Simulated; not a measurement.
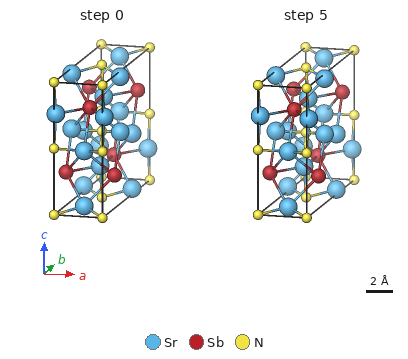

The structure of a crystal of Sr3SbN (built on the Ti3ZnN-63 type type) before (left) and after (right) a relaxation, at one scale.

The picture is a ball-and-stick view of the conventional cell (2 times the calculation's cell), seen slightly off an axis. Lengths and directions refer to the drawn axes.

Computed with DFT, PBEsol, plane waves, PAW. Set-up: plane-wave cutoff 420 eV; k-point mesh 6 × 6 × 2; occupations fermi dirac; smearing width 0.03 eV; no spin polarisation; cell and atoms relaxed; force threshold 0.01 eV/Å; at most 120 steps.

Question: What changed between the two?

Answer: The energy falls by 0.112 eV per cell of the calculation in 3 accepted moves (5 points after the start). The largest force component goes from 0.37 to 0.0081 eV/Å. Pressure: −0.83 GPa at the start and 0.02 GPa at the end. The line search rejected the trial step at point 1 of the run, counted from 0. At 1 point the geometry stayed and the basis and grid were re-selected for the new cell (energy shift of 1.3 meV per cell of the calculation at most each time). The largest moves relative to the cell, 0.068 Å, are those of Sr atoms. Largest moves by element: Sr 0.068 Å, Sb 0.063 Å. N stays in place. Cell: a 3.910 → 3.928 Å (+0.5 %), b 13.562 → 13.616 Å (+0.4 %), c 10.576 → 10.344 Å (−2.2 %). Volume −1.3 %. Some distances before and after: Sb–Sr 3.494 → 3.424 Å, Sr–Sr 3.524 → 3.464 Å, N–Sr 2.697 → 2.655 Å, Sb–Sr 3.980 → 4.000 Å. Among the angles between lasting bonds that change: N–Sr–N 157.3° → 153.9°, Sb–Sr–N 98.7° → 101.5°, Sr–N–Sr 92.3° → 89.7°. The space group stays Cmcm (No. 63). The run took 2.3 min on 4 threads of Intel(R) Xeon(R) Processor @ 2.50GHz (Skylake/Cascade Lake), with other jobs on the host, peak memory 0.97 GiB.
